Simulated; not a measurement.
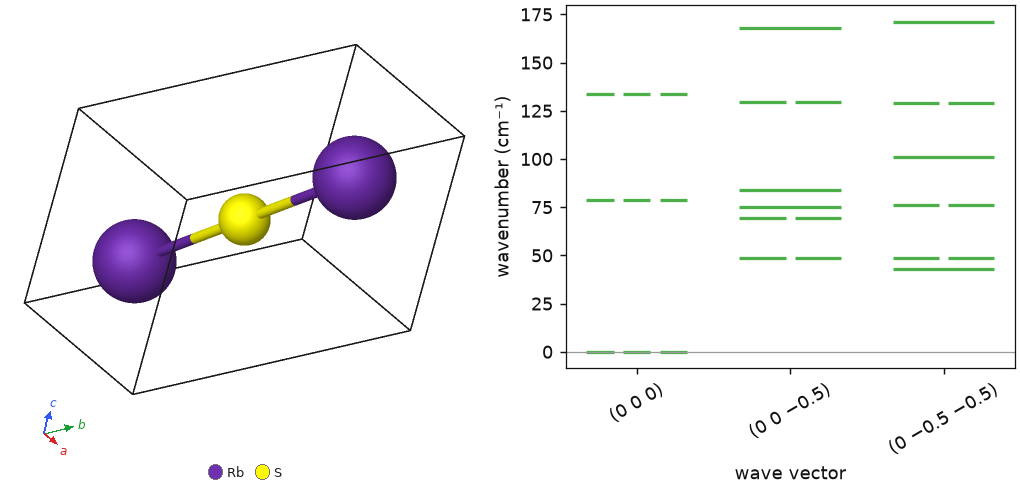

Computed with an electronic-structure code: harmonic phonon frequencies at the irreducible points of a q mesh with atoms at rest in the given cell, q in fractions of the reciprocal cell vectors, no long-range term at q = 0, imaginary frequencies are negative, the first points where there are many; plane waves with PAW datasets. Level: PBE, no spin polarisation.

```csv
setting,value
wave cutoff,420 eV
k mesh,6×6×6
occupations,fixed
pressure,0 GPa
phonon method,linear response
q mesh,2×2×2
```

Structure:
```xyz
3
Lattice="0.0000 3.9165 3.9165 3.9165 0.0000 3.9165 3.9165 3.9165 0.0000" Properties=species:S:1:pos:R:3 pbc="T T T"
Rb    5.8748    5.8748    5.8748
Rb    1.9583    1.9583    1.9583
S     3.9165    3.9165    3.9165
```

Caption: Phonon frequencies at several wave vectors (in fractions of the reciprocal vectors of the given cell) for Rb₂S, space group Fm-3m (No. 225) (cell built by us, not taken from a database). Imaginary frequencies are drawn as negative. The cell is drawn beside the plot.

No frequency is imaginary, so the structure is stable to these displacements at the wave vectors computed. The highest mode among the wave vectors computed lies at 171.3 cm⁻¹, at (0 −0.5 −0.5) (at the zone centre itself the field of polar modes is left out).

Timing: the PBE phonon run behind this needed 1.7 min of wall time on one thread of Arm Neoverse V2, with a peak memory of 0.71 GiB. Command: `dft run input.yaml --threads 1 --pin off --max-ram 2048MiB --backend cpu --events-out ev --progress --plain --runs-dir out`. The host was shared, and the program was a development build.
